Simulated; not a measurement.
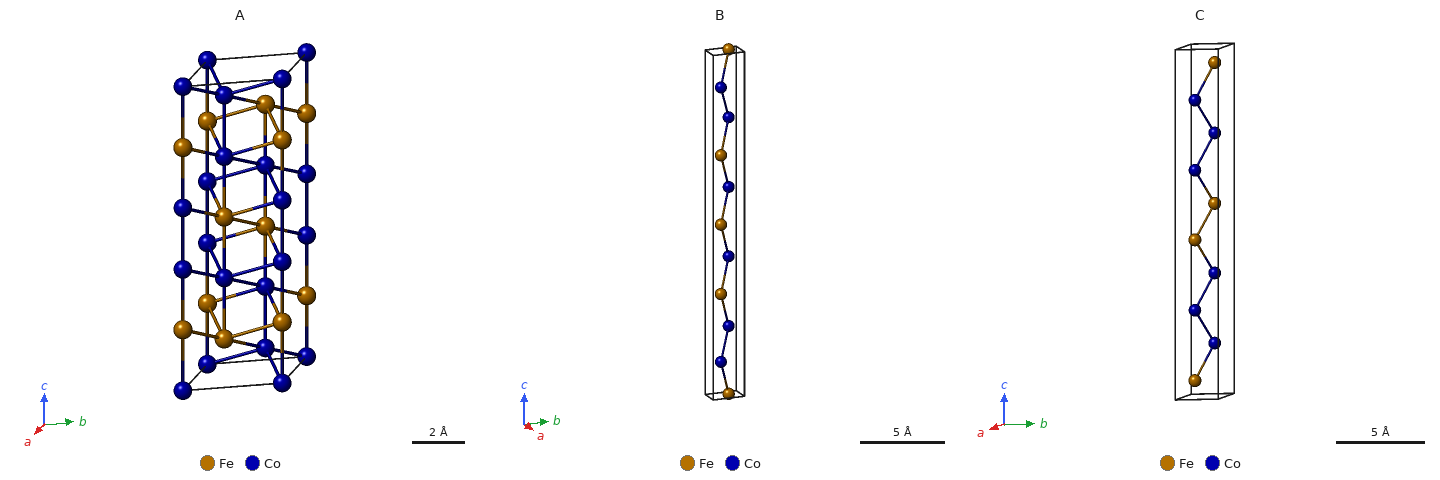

Three structures of Fe$_{2}$Co$_{3}$, each relaxed to rest (conventional cells in solid outline, small ones repeated, each panel with its own scale). Method: DFT PBE, scalar-relativistic, plane waves, PAW, with collinear spins.

**Name the structure in each panel.**

A: 15 atoms a cell on a rhombohedral (trigonal R) lattice, R-3m; B: 10 atoms a cell on a primitive hexagonal lattice, P-6m2; C: 10 atoms a cell on a primitive hexagonal lattice, P6_3/mmc.

**Rank them by energy, lowest first.**

A, then C (+47 meV/atom) and B (+76 meV/atom), energies at zero smearing.

**Collect the results in a table.**

| panel | structure | E − E(lowest) (meV/atom) | volume (Å³/atom) | gap (eV) |
| --- | --- | --- | --- | --- |
| A | R-3m | 0 | 11.4 | metal |
| C | P6_3/mmc | 47 | 10.8 | metal |
| B | P-6m2 | 76 | 11.3 | metal |

Some of these may be structure types tried for this composition rather than known phases, and the most stable form need not be among them. Gaps are taken on the k-mesh, the band path or extra points of each run.

Time and hardware: 3 timed runs behind this (inputs of 5 to 10 atoms) took 98 s to 16 min of wall time each, on 1 to 4 threads of various AMD EPYC and Intel Xeon processors. The hosts were shared, so the times are rough. The program was a development build.
